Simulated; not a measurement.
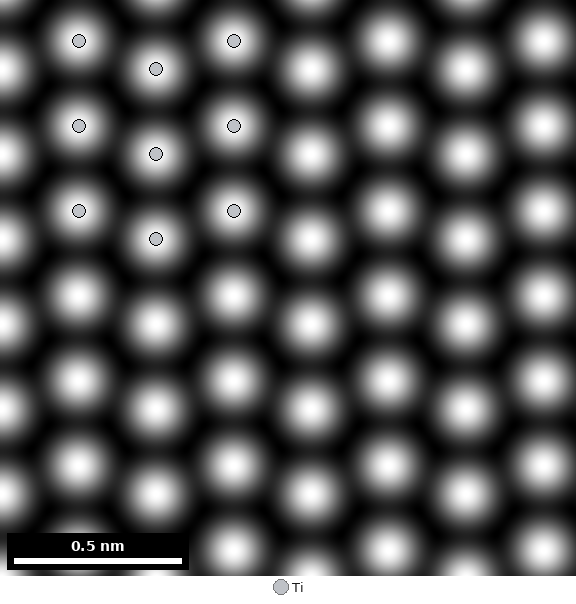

Z-contrast image of Ti (P6_3/mmc, No. 194) along [100]. The image is simulated as a sum over atoms of Z^1.7, blurred by a 1.28 Å probe (no channelling). The display is stretched by a gamma of 0.8; percentages refer to the linear signal. Structure: the geometry relaxed with the program, DFT, r2SCAN, plane waves (500 eV) with PAW, scalar-relativistic; the starting structure was generated, so it need not be a known form of this composition.

Coloured dots in one corner mark the columns of the model.

**Describe what the image shows.**

The columns repeat on a rectangular net of 2.54 × 4.64 Å (plane group p2mg). All columns are alike (Ti). The shortest distance between visible columns is 2.47 Å in projection. Along the beam the structure repeats every 2.94 Å (by the cell; the image doesn't show it).

Run time: the r2SCAN relaxation behind this (2 atoms in its input) needed 15 min (wall time) on one thread of Intel Xeon Platinum 8259CL (Skylake/Cascade Lake). The host was shared, and the program was a development build.
